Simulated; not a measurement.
```xyz
4
Lattice="3.4040 0.0000 0.0000 -1.7020 2.9479 0.0000 0.0000 0.0000 7.0462" Properties=species:S:1:pos:R:3 pbc="T T T"
Nb    0.0000    0.0000    0.0000
Nb    0.0000    0.0000    3.5231
As    0.0000    1.9653    5.2846
As    1.7020    0.9826    1.7615
```

Space group P6₃/mmc; a generated structure, not necessarily the stable one.

Method: DFT PBE, scalar-relativistic, plane waves, PAW.

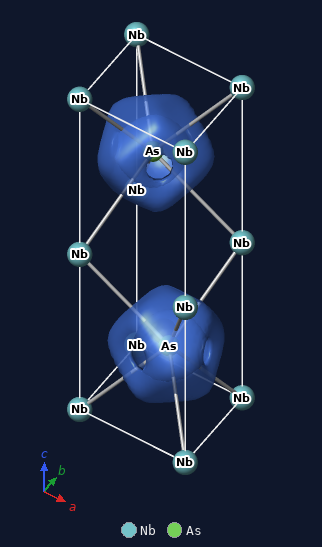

NbAs. Isosurface of the electron localisation function at 0.6 (blue), seen at an oblique angle. Only the valence region is drawn (cores and ρ < 0.01 e/Å³ removed). Sticks mark near contacts.

Question: Identify the bonds, lone pairs and shells in this picture.

Answer: The ELF exceeds this value in two regions wrapped around As (the valence shell of each), counted in one cell of 4 atoms. Regions shared between cells count once.

Values along some short contacts:
Nb–As (2.64 Å): the ELF is about 0.35 at the midpoint.

Question: Does the calculation make it a metal, or give it a gap?

Answer: It is gapless in this calculation (a metal or semimetal).

The PBE cell relaxation behind this (4 atoms in its input) took 12 s (wall time) on one thread of AMD EPYC 9R45 (Zen 5), with a peak memory of 0.52 GiB. Command: `dft run input.yaml --threads 1 --pin off --max-ram 2560MiB --backend cpu --events-out ev --progress --plain --runs-dir out`. The host was shared with other jobs. The program was a development build.
